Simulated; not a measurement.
ZnS: band-structure calculation (part 2 of 2)

The same run, continued: ZnS (2 atoms in the cell); DFT, HSE06, plane waves, PAW, no spin polarisation; cutoff 420 eV, 6×6×6 k-mesh, fixed occupations. The structure was built on a prototype by a generator. The geometry comes from this level: r2SCAN (a point of a series of strains). It belongs to a series of runs on one base structure; here: uniaxial_z strain -3.0%.

Geometry of the input (Å; fractional positions):
```
0.0000  2.6941  2.6133
2.6941  0.0000  2.6133
2.6941  2.6941  0.0000
Zn 0.0000  0.0000  0.0000
S  0.2500  0.2500  0.2500
```

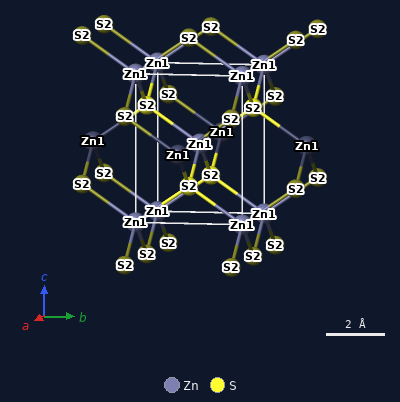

**Figure 1.** The structure as given in the input (ball-and-stick view of the cell 2 times as large as that of the calculation, set on its symmetry axes, seen slightly off an axis; neighbours outside the cell are drawn fainter; atoms are numbered from 1 in the order of the input).

### The program's output, continued
```
SCF iter   1: F=—  HF=-4223.394327 eV  |F-HF|=—  |Δ(HF+E_count)|=         —  Δρ=2.13e-2  dr2=8.94e-2  ethr=2.50e-5  ⟨swp⟩=5.5  Hψ=1881  notcnv=0
preconditioner: auto → none  [insulator: Δε(μ)=3.428 eV  Ē_g=15.029 eV  n_scr=14 (ndim 8)  ℏωp=25.6 eV  f_vac=0.020]
SCF iter   2: F=—  HF=-4223.370784 eV  |F-HF|=—  |Δ(HF+E_count)|=   2.35e-2  Δρ=3.29e-3  dr2=5.92e-3  ethr=2.50e-5  ⟨swp⟩=4.0  Hψ=1634  notcnv=0
SCF iter   3: F=—  HF=-4223.374301 eV  |F-HF|=—  |Δ(HF+E_count)|=   3.52e-3  Δρ=4.78e-3  dr2=4.24e-3  ethr=2.50e-5  ⟨swp⟩=4.0  Hψ=1383  notcnv=0
SCF iter   4: F=—  HF=-4223.373861 eV  |F-HF|=—  |Δ(HF+E_count)|=   4.40e-4  Δρ=2.08e-3  dr2=7.57e-4  ethr=2.06e-5  ⟨swp⟩=2.0  Hψ=900  notcnv=0
SCF iter   5: F=—  HF=-4223.374830 eV  |F-HF|=—  |Δ(HF+E_count)|=   9.69e-4  Δρ=7.27e-4  dr2=1.04e-4  ethr=3.76e-6  ⟨swp⟩=2.1  Hψ=903  notcnv=0
iter 6 solved again at ethr=5.08e-9 eV; its pass at ethr=5.36e-7 eV (dr2=9.14e-7 eV) is discarded
SCF iter   6: F=-4223.374759 eV  HF=-4223.374760 eV  |F-HF|=6.83e-7  |Δ(HF+E_count)|=   6.99e-5  Δρ=4.69e-5  dr2=1.26e-6  ethr=5.08e-9  ⟨swp⟩=3.2  Hψ=2273  notcnv=0
SCF 2 stopped early in 6 iterations: F = -4223.374759 eV  dr2 = 1.26e-6
  greatest PAW one-centre occupation: 0.985 electrons in one spin orbital (limit 2), on the Zn atom at site 0 (counted from 0), in its partial waves of l = 2
hybrid outer 1: dexx = +1.033e-2 eV, tail = 4.10e-5 eV
Exchange kernel: α = 0.2500, screened, ω = 0.2079 Å⁻¹, Wigner–Seitz truncation, v(0) = 1046.2561 eV·Å³, q-mesh 6×6×6, nearest image of the exchange supercell L = 22.52 Å, pair-density grid 15×15×15, without the augmentation charges, whose exchange is taken in its separable form by FFT convolution over the k-point mesh (sized by the pseudopotential files, 24×24×24 at the most), smooth part of the exact exchange by density-matrix convolution in up to 2.56 GiB of GPU memory as planned if the GPU has room (build and FFT work areas not counted)
Frozen-core exchange: fock
SCF iter   1: F=—  HF=-4223.374187 eV  |F-HF|=—  |Δ(HF+E_count)|=         —  Δρ=1.18e-4  dr2=3.66e-6  ethr=1.14e-6  ⟨swp⟩=2.4  Hψ=915  notcnv=0
preconditioner: auto → none  [insulator: Δε(μ)=3.449 eV  Ē_g=14.763 eV  n_scr=14 (ndim 8)  ℏωp=25.6 eV  f_vac=0.023]
SCF iter   2: F=—  HF=-4223.374186 eV  |F-HF|=—  |Δ(HF+E_count)|=   7.35e-7  Δρ=2.18e-5  dr2=1.61e-7  ethr=1.81e-8  ⟨swp⟩=3.9  Hψ=1326  notcnv=0
SCF iter   3: F=—  HF=-4223.374187 eV  |F-HF|=—  |Δ(HF+E_count)|=   8.72e-7  Δρ=2.15e-5  dr2=9.85e-8  ethr=3.02e-10  ⟨swp⟩=4.2  Hψ=1541  notcnv=0  defer=1
SCF iter   4: F=-4223.374187 eV  HF=-4223.374187 eV  |F-HF|=1.01e-9  |Δ(HF+E_count)|=   3.04e-8  Δρ=2.65e-6  dr2=4.83e-9  ethr=3.02e-10  ⟨swp⟩=3.0  Hψ=1056  notcnv=0
SCF 3 converged in 4 iterations: F = -4223.374187 eV  dr2 = 4.83e-9
  Residual-converged pass: ⟨swp⟩=3.0  Hψ=939  notcnv=0  max |occ|·‖R‖ = 2.3e-6 eV (tolerance 2.4e-6 eV)  dr2=4.76e-9  dr2_onsite=2.82e-10  max |Δocc| = 0.0e0
hybrid outer 2: dexx = +8.664e-7 eV, tail = 2.30e-8 eV, Δε = 4.29e-3 eV (about 1.27e-4 eV left of the loop's levels)
NSCF: frozen V_eff on 6 k-points
hybrid SCF converged: 2 outer / 10 inner (+2 warm-up), last move |dexx| = 8.66e-7 eV, tail = 2.30e-8 eV
Stability not checked: this state was not tested for a lower state beside it, because the functional holds exact exchange (a hybrid, or Hartree-Fock), whose exchange loop this test does not read (fock_operator; see scf.lower_state_search)
Free energy (F): -4223.374187 eV
Frozen-core exchange: fock
Harris-Foulkes:  -4223.374187 eV  (|F-HF|=1.01e-9)
Internal energy: -4223.374187 eV  (E = F + TS)
E sigma→0 (E₀):  -4223.374187 eV
Fermi energy:    5.637034 eV
--- Per-component energies (eV) ---
  E_band       = -20.169940
  E_kinetic    = 238.896630
  E_local      = -2025.115215  (includes V_loc(G=0)·N_el)
  E_nonlocal   = 646.994094
  E_hartree    = 852.678371
  E_xc         = -187.139055
  E_vxc        = -112.393929  (∫ρ·V_xc dr)
  E_exx        = -53.307777  (= α·E_x^exact, valence–valence)
  E_paw        = -2426.893085  (= ΣΔE_a)
  E_vpaw       = -367.292971  (= ΣTr[D̂ρ^β])
  E_aug_tail   = -0.000368  (compensation charges beyond the density's cutoff)
  E_ewald      = -1270.035102
  E_core_change = 0.547318  (= ΣΔE_core)
  E_smearing   = -0.000000  (= −TS)
  E_closure    = 0.000000  (closes the sum)
  Σ components = -4223.374187   (vs F -4223.374187, Δ=0.00e0)
--- Forces (eV/Å), atoms counted from 1 ---
  atom   1  Zn     0.00000000    -0.00000000     0.00000000
  atom   2  S     -0.00000000     0.00000000     0.00000000
  max |Σ_I F_I| component: 1.39e-17 eV/Å
--- Stress (GPa, compression-positive) ---
        3.876809      -0.000000       0.000000
       -0.000000       3.876809       0.000000
        0.000000       0.000000       5.022830
  P = ⅓ Tr σ = 4.2588 GPa (42.588 kbar)
--- Band table (eV; the first three rows and the last of 30) ---
  k-point 0: bands = ["-9.0374", "-2.4784", "-2.4784", "-2.4635", "-1.9937", "-1.9854", "5.5294", "5.5294", "5.6370", "9.0862", "13.2329", "13.2329", "13.2490"]
  k-point 1: bands = ["-8.8038", "-2.4437", "-2.4420", "-2.4266", "-1.9939", "-1.9893", "3.7474", "5.2374", "5.3425", "10.1973", "13.2346", "13.6516", "13.7331"]
  k-point 2: bands = ["-8.2754", "-2.3873", "-2.3704", "-2.1934", "-1.9814", "-1.9764", "1.1521", "4.7294", "4.8894", "10.3549", "13.7700", "14.0148", "14.9259"]
  k-point 29: bands = ["-7.5805", "-2.3791", "-2.1413", "-2.1413", "-1.9116", "-1.6542", "0.5309", "2.9513", "2.9513", "9.7537", "10.6202", "18.6687", "19.4986"]
```

### File bands.tsv
```
# k_distance	band_0	band_1	band_2	band_3	band_4	band_5	band_6	band_7	band_8	band_9	band_10	band_11	band_12
# fermi_ev = 5.637034
# lock_threshold_ev = 1e-6
# [0, 0, 0] at k_distance = 0.000000
# [-0.5, -0.5, 0] at k_distance = 1.202172
# [-0.375, -0.375, 0.25] at k_distance = 1.614453
# [-0.375, 0, 0.375] at k_distance = 2.332273
# [0, 0, 0.5] at k_distance = 3.050093
# [-0.5, -0.25, 0.25] at k_distance = 3.887504
# levels_relative_to = fermi_ev
# free_energy_ev = -4223.374187
# largest_residual_norms_ev = 4.827e-4 2.031e-3 2.192e-3 1.613e-3 1.907e-3 1.705e-3 7.490e-4 7.257e-4 6.049e-4 7.275e-4 1.056e-3 1.424e-3 1.994e-3
0.000000	-14.674443	-8.115458	-8.115458	-8.100525	-7.630704	-7.622471	-0.107669	-0.107669	0.000000	3.449205	7.595860	7.595860	7.611939
1.202172	-13.217543	-8.016147	-7.778335	-7.778335	-7.548597	-7.291188	-5.106133	-2.685723	-2.685723	4.116663	4.983168	13.031702	13.861529
1.614453	-13.261613	-7.967121	-7.835835	-7.739554	-7.588895	-7.177158	-5.086435	-3.599210	-2.221220	4.960871	7.124924	10.929870	11.236828
2.332273	-13.292723	-7.969608	-7.829195	-7.725606	-7.596083	-7.203304	-5.207111	-3.619463	-2.042096	5.196253	7.400856	10.694853	11.289167
3.050093	-13.608273	-8.005031	-7.984052	-7.606527	-7.593033	-7.371756	-5.939808	-1.135331	-0.950367	4.555550	7.942209	8.261481	10.289714
3.887504	-13.241118	-7.931298	-7.857880	-7.677246	-7.648528	-7.135447	-5.074704	-3.223037	-3.109762	6.627349	7.575501	9.106858	9.243682
```

### File rho_z.tsv
```
# z_ang	rho[e/angstrom^3]
# format = dft-planar-average/11
# lattice	0.000000000	2.694085831	2.613263257
# lattice	2.694085831	0.000000000	2.613263257
# lattice	2.694085831	2.694085831	0.000000000
# sites	2
# site	30	0.000000000	0.000000000	0.000000000
# site	16	1.347042916	1.347042916	1.306631628
0.000000	1.463304e0
0.141112	1.364015e0
0.282223	1.081358e0
0.423335	7.999475e-1
0.564446	6.119558e-1
0.705558	5.049224e-1
0.846669	4.402104e-1
0.987781	3.956122e-1
1.128893	3.638124e-1
1.270004	3.395174e-1
1.411116	3.154427e-1
1.552227	2.859842e-1
1.693339	2.501935e-1
1.834451	2.115047e-1
1.975562	1.748069e-1
2.116674	1.440084e-1
2.257785	1.210447e-1
2.398897	1.063293e-1
2.540008	1.002790e-1
2.681120	1.044014e-1
2.822232	1.219250e-1
2.963343	1.580041e-1
3.104455	2.245755e-1
3.245566	3.503740e-1
3.386678	5.782947e-1
3.527790	9.203247e-1
3.668901	1.279360e0
```

### File v_z.tsv
```
# z_ang	v_es[eV]	v_tot[eV]
# format = dft-planar-average/11
# xc	hse06
# density_cutoff_ev	1680
# datasets	Zn=:simpson_from_first_knot:soft:fock:shift=0	S=:simpson_from_first_knot:soft:fock:shift=0
# lattice	0.000000000	2.694085831	2.613263257
# lattice	2.694085831	0.000000000	2.613263257
# lattice	2.694085831	2.694085831	0.000000000
# sites	2
# site	30	0.000000000	0.000000000	0.000000000
# site	16	1.347042916	1.347042916	1.306631628
0.000000	-4.997927e-1	-1.038196e1
0.141112	-1.544849e0	-1.167473e1
0.282223	-2.388885e0	-1.262580e1
0.423335	-2.782546e0	-1.301662e1
0.564446	-2.620497e0	-1.277127e1
0.705558	-1.986817e0	-1.197337e1
0.846669	-1.035162e0	-1.078272e1
0.987781	6.692618e-2	-9.406211e0
1.128893	1.138160e0	-8.005354e0
1.270004	2.095771e0	-6.629842e0
1.411116	3.126980e0	-5.144155e0
1.552227	4.451343e0	-3.384681e0
1.693339	5.989008e0	-1.432437e0
1.834451	7.469893e0	4.669609e-1
1.975562	8.612870e0	2.013325e0
2.116674	9.294279e0	3.031803e0
2.257785	9.582052e0	3.581921e0
2.398897	9.590189e0	3.724603e0
2.540008	9.364891e0	3.488948e0
2.681120	8.790335e0	2.897188e0
2.822232	7.801396e0	1.837396e0
2.963343	6.551859e0	2.288661e-1
3.104455	5.229419e0	-1.719119e0
3.245566	3.936477e0	-3.721353e0
3.386678	2.712426e0	-5.643571e0
3.527790	1.589552e0	-7.388118e0
3.668901	5.484833e-1	-8.941382e0
```

### Key numbers

```json
{"quantity": "outcome", "value": "converged"}
{"quantity": "space group (tolerance 0.01 Å)", "value": "I-4m2 (119)"}
{"quantity": "electrons treated", "value": "18"}
{"quantity": "free energy", "value": "−4223.3742 eV"}
{"quantity": "Fermi energy", "value": "5.637 eV"}
{"quantity": "gap on the k-point mesh", "value": "3.45 eV"}
{"quantity": "pressure", "value": "4.26 GPa"}
{"quantity": "largest force (length of the vector)", "value": "under 0.001 eV/Å"}
{"quantity": "hardware", "value": "1 × NVIDIA H100 80GB HBM3, 2 threads of AMD EPYC (Zen 3), 264 GiB of memory available, shared host"}
{"quantity": "wall time", "value": "17 s (CPU time 25 s)"}
{"quantity": "peak memory", "value": "2 GiB"}
```

Warnings of the run: the exchange loop's threshold is looser than advised for the stress; the SCF threshold is looser than advised for the printed stress.
